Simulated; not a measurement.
## Band-structure calculation of CsPbBr₃ (part 2 of 2)

CsPbBr₃ (P4/mmm, 5 atoms in the cell); DFT, HSE06, plane waves, PAW, no spin polarisation; cutoff 420 eV, 4×4×4 k-mesh, fixed occupations. The structure was built on a prototype by a generator; it need not be a known phase. The geometry comes from this level: r2SCAN (a point of a series of strains). It belongs to a series of runs on one base structure; here: epitaxial_xy strain +4.0%.

Geometry of the input (Å; fractional positions):
```
6.1807  0.0000  0.0000
0.0000  6.1807  0.0000
0.0000  0.0000  5.8840
Cs 0.0000  0.0000  0.0000
Pb 0.5000  0.5000  0.5000
Br 0.5000  0.5000  0.0000
Br 0.5000  0.0000  0.5000
Br 0.0000  0.5000  0.5000
```

**Output, continued**
```
  k-point 1: bands = ["-20.7294", "-16.2670", "-16.2541", "-16.1778", "-16.1650", "-16.1650", "-13.3903", "-12.9868", "-12.8352", "-6.5207", "-6.5207", "-6.5186", "-5.6406", "-1.7349", "-1.7349", "-1.0394", "-0.0495", "-0.0495", "0.0714", "0.1501", "0.1501", "0.2086", "6.7037", "7.4151", "7.8038", "7.9509", "7.9819"]
  k-point 2: bands = ["-20.7289", "-16.2541", "-16.2371", "-16.1778", "-16.1656", "-16.1656", "-13.2676", "-13.1591", "-12.8341", "-6.5189", "-6.5155", "-6.5155", "-6.0035", "-1.6465", "-1.6465", "-0.3792", "-0.1675", "-0.1675", "0.0117", "0.1162", "0.1162", "0.8948", "5.5273", "7.6730", "7.8261", "7.8261", "8.1804"]
  k-point 17: bands = ["-20.7281", "-16.2235", "-16.2140", "-16.1789", "-16.1662", "-16.1662", "-13.2655", "-13.0219", "-13.0219", "-6.9199", "-6.5529", "-6.5428", "-6.5428", "-0.6385", "-0.6385", "-0.4874", "-0.0601", "-0.0109", "0.4967", "0.5185", "0.5185", "2.0295", "4.4494", "4.4494", "4.7463", "7.6893", "8.3797"]
```

**File bands.tsv**
```
# k_distance	band_0	band_1	band_2	band_3	band_4	band_5	band_6	band_7	band_8	band_9	band_10	band_11	band_12	band_13	band_14	band_15	band_16	band_17	band_18	band_19	band_20	band_21	band_22	band_23	band_24	band_25	band_26
# fermi_ev = 2.029502
# lock_threshold_ev = 1e-6
# [0, 0, 0] at k_distance = 0.000000
# [0, 0.5, 0] at k_distance = 0.508292
# [0.5, 0.5, 0] at k_distance = 1.016585
# [0.5, 0.5, 0.5] at k_distance = 1.550509
# levels_relative_to = fermi_ev
# free_energy_ev = -25947.558533
# largest_residual_norms_ev = 4.654e-4 2.734e-4 2.551e-4 2.477e-4 2.495e-4 2.348e-4 3.169e-4 1.925e-4 1.054e-4 3.100e-4 2.568e-4 2.803e-4 1.323e-3 2.837e-3 5.870e-4 5.610e-4 7.809e-4 1.515e-3 1.540e-3 6.392e-4 8.512e-4 7.169e-4 6.617e-4 1.139e-3 1.410e-3 1.418e-3 1.650e-3
0.000000	-22.759373	-18.325699	-18.283620	-18.207333	-18.193905	-18.193905	-15.474162	-14.913498	-14.865738	-8.555369	-8.555369	-8.547838	-7.134760	-4.203238	-3.841999	-3.841999	-1.979379	-1.979379	-1.895972	-1.840460	-1.836628	-1.836628	4.134640	5.371639	5.472331	6.060099	6.239409
0.508292	-22.758859	-18.321977	-18.262243	-18.207871	-18.194436	-18.193892	-15.354445	-15.054307	-14.895975	-8.548474	-8.544644	-8.540580	-7.708791	-4.130214	-3.756447	-2.565554	-2.047563	-2.044488	-2.014935	-1.954837	-1.907510	-1.399514	3.371556	5.470473	5.911959	6.106645	6.247415
1.016585	-22.758399	-18.314810	-18.243509	-18.208423	-18.194423	-18.194423	-15.234225	-15.055477	-15.055477	-8.555062	-8.555062	-8.534606	-8.209619	-4.034675	-2.669144	-2.344624	-2.344624	-2.065222	-2.065222	-2.047560	-1.544897	-0.822465	2.996464	2.996464	6.278991	6.378888	6.525880
1.550509	-22.757618	-18.253036	-18.243493	-18.208407	-18.195660	-18.195660	-15.295016	-15.051423	-15.051423	-8.949415	-8.582403	-8.572331	-8.572331	-2.668003	-2.668003	-2.516932	-2.089624	-2.040381	-1.532773	-1.510968	-1.510968	0.000000	2.419929	2.419929	2.716756	5.659797	6.350234
```

**File rho_z.tsv**
```
# z_ang	rho[e/angstrom^3]
# format = dft-planar-average/11
# lattice	6.180679772	0.000000000	0.000000000
# lattice	0.000000000	6.180679772	0.000000000
# lattice	0.000000000	0.000000000	5.883972619
# sites	5
# site	55	0.000000000	0.000000000	0.000000000
# site	82	3.090339886	3.090339886	2.941986310
# site	35	3.090339886	3.090339886	0.000000000
# site	35	3.090339886	0.000000000	2.941986310
# site	35	0.000000000	3.090339886	2.941986310
0.000000	2.246837e-1
0.147099	2.242039e-1
0.294199	2.208625e-1
0.441298	2.094183e-1
0.588397	1.852241e-1
0.735497	1.501372e-1
0.882596	1.125163e-1
1.029695	8.090615e-2
1.176795	5.942545e-2
1.323894	4.829108e-2
1.470993	4.657536e-2
1.618092	5.406267e-2
1.765192	7.197492e-2
1.912291	1.030678e-1
2.059390	1.509501e-1
2.206490	2.173286e-1
2.353589	2.967559e-1
2.500688	3.767376e-1
2.647788	4.453251e-1
2.794887	4.933819e-1
2.941986	5.111669e-1
3.089086	4.933819e-1
3.236185	4.453251e-1
3.383284	3.767376e-1
3.530384	2.967559e-1
3.677483	2.173286e-1
3.824582	1.509501e-1
3.971682	1.030678e-1
4.118781	7.197492e-2
4.265880	5.406267e-2
4.412979	4.657536e-2
4.560079	4.829108e-2
4.707178	5.942545e-2
4.854277	8.090615e-2
5.001377	1.125163e-1
5.148476	1.501372e-1
5.295575	1.852241e-1
5.442675	2.094183e-1
5.589774	2.208625e-1
5.736873	2.242039e-1
```

**File v_z.tsv**
```
# z_ang	v_es[eV]	v_tot[eV]
# format = dft-planar-average/11
# xc	hse06
# density_cutoff_ev	1680
# datasets	Cs=:simpson_from_first_knot:soft:fock:shift=0	Pb=:simpson_from_first_knot:soft:fock:shift=0	Br=:simpson_from_first_knot:soft:fock:shift=0
# lattice	6.180679772	0.000000000	0.000000000
# lattice	0.000000000	6.180679772	0.000000000
# lattice	0.000000000	0.000000000	5.883972619
# sites	5
# site	55	0.000000000	0.000000000	0.000000000
# site	82	3.090339886	3.090339886	2.941986310
# site	35	3.090339886	3.090339886	0.000000000
# site	35	3.090339886	0.000000000	2.941986310
# site	35	0.000000000	3.090339886	2.941986310
0.000000	-6.978564e-1	-7.645798e0
0.147099	-5.078297e-1	-7.336662e0
0.294199	5.907070e-2	-6.515496e0
0.441298	9.882326e-1	-5.252961e0
0.588397	2.204967e0	-3.672572e0
0.735497	3.515762e0	-2.011773e0
0.882596	4.657504e0	-5.405379e-1
1.029695	5.489431e0	5.888857e-1
1.176795	6.027235e0	1.354550e0
1.323894	6.308136e0	1.746183e0
1.470993	6.387755e0	1.743343e0
1.618092	6.282958e0	1.483493e0
1.765192	5.970117e0	9.121913e-1
1.912291	5.368843e0	-1.579270e-1
2.059390	4.215937e0	-1.857669e0
2.206490	2.294128e0	-4.348631e0
2.353589	-1.001745e-1	-7.307954e0
2.500688	-2.365120e0	-1.016844e1
2.647788	-4.075079e0	-1.244368e1
2.794887	-5.095499e0	-1.387403e1
2.941986	-5.431171e0	-1.435471e1
3.089086	-5.095499e0	-1.387403e1
3.236185	-4.075079e0	-1.244368e1
3.383284	-2.365120e0	-1.016844e1
3.530384	-1.001745e-1	-7.307954e0
3.677483	2.294128e0	-4.348631e0
3.824582	4.215937e0	-1.857669e0
3.971682	5.368843e0	-1.579270e-1
4.118781	5.970117e0	9.121913e-1
4.265880	6.282958e0	1.483493e0
4.412979	6.387755e0	1.743343e0
4.560079	6.308136e0	1.746183e0
4.707178	6.027235e0	1.354550e0
4.854277	5.489431e0	5.888857e-1
5.001377	4.657504e0	-5.405379e-1
5.148476	3.515762e0	-2.011773e0
5.295575	2.204967e0	-3.672572e0
5.442675	9.882326e-1	-5.252961e0
5.589774	5.907070e-2	-6.515496e0
5.736873	-5.078297e-1	-7.336662e0
```

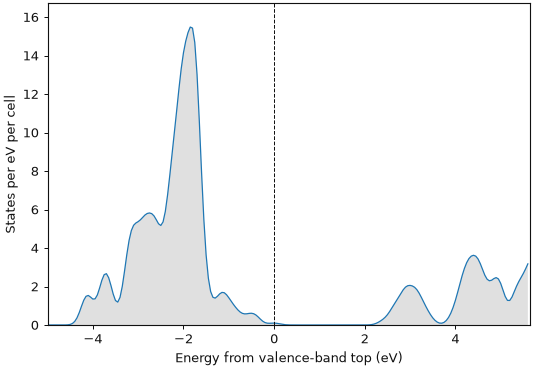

*Density of states (the curve is built from the levels of the k mesh with Gaussians 0.3 eV wide, which also blur the band edges), with energies from the valence-band top.*

There is a gap of 2.42 eV on the k-point mesh. Small ripples come from the finite k-point mesh.

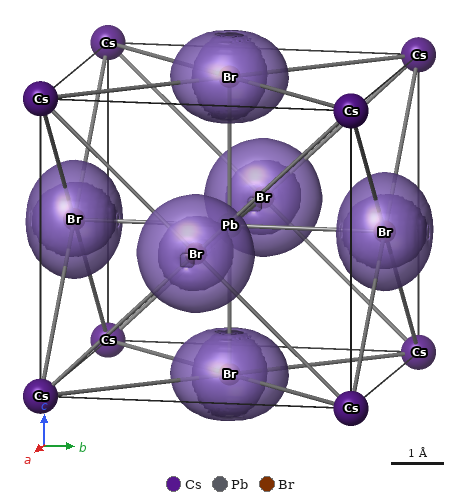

*Isosurface of the ELF at 0.85 (purple), seen slightly off an axis. Only the valence region is drawn (cores and ρ < 0.01 e/Å³ removed). Sticks mark near contacts. The outline is the cell set on symmetry axes.*

Profiles from the grid: Pb–Br (2.94 Å): the ELF peaks at about 0.85 in the valence shell of Br, 0.8 Å from its nucleus, and drops to about 0.20 between the two atoms. The plotted fields are those of the smooth pseudo-waves, so they aren't physical inside the PAW spheres.

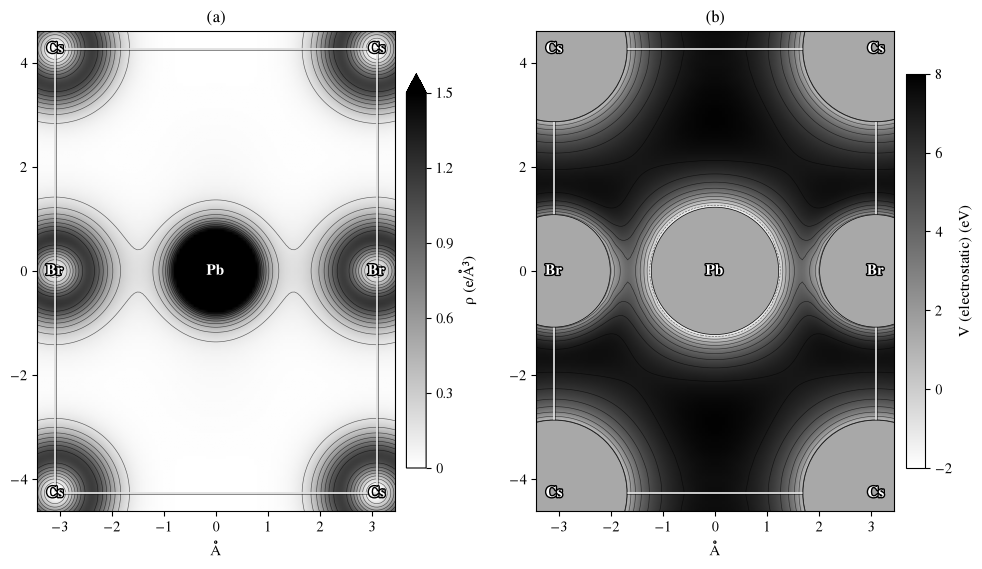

*(a) valence electron density; (b) electrostatic potential (local pseudopotential plus Hartree) felt by an electron on the (101) plane of the conventional cell. Grey discs, where drawn, cover atomic cores.*

Atoms in the plane: Cs, Pb and Br. Cs–Br (4.27 Å): ρ at the midpoint is about 0.02 e/Å³. Pb–Br (3.09 Å): the density is about 0.19 e/Å³ at the midpoint. Away from the nuclei the density in this plane falls to 0.003 e/Å³ at its lowest. Outside the cores the potential energy rises away from the atoms and is highest about 2.2 Å from the nearest atoms; outside the discs it spans about 10 eV, and its zero is arbitrary.

**Summary**

- outcome: converged
- space group (tolerance 0.01 Å): P4/mmm (123)
- electrons treated: 44
- free energy: −25947.5585 eV
- Fermi energy: 2.030 eV
- gap on the k-point mesh: 2.42 eV
- pressure: −0.85 GPa
- largest force (length of the vector): under 0.001 eV/Å
- wall time: 58 s (CPU time 83 s)
- peak memory: 4.3 GiB

**Notes**

The program warns: the exchange loop's threshold is looser than advised for the stress; the SCF threshold is looser than advised for the printed stress. Spin–orbit coupling is left out, which matters for Pb.

Hardware used: one NVIDIA H100 GPU, with 2 threads of AMD EPYC 7R13 (Zen 3). The host was shared with other jobs. The program was a development build.
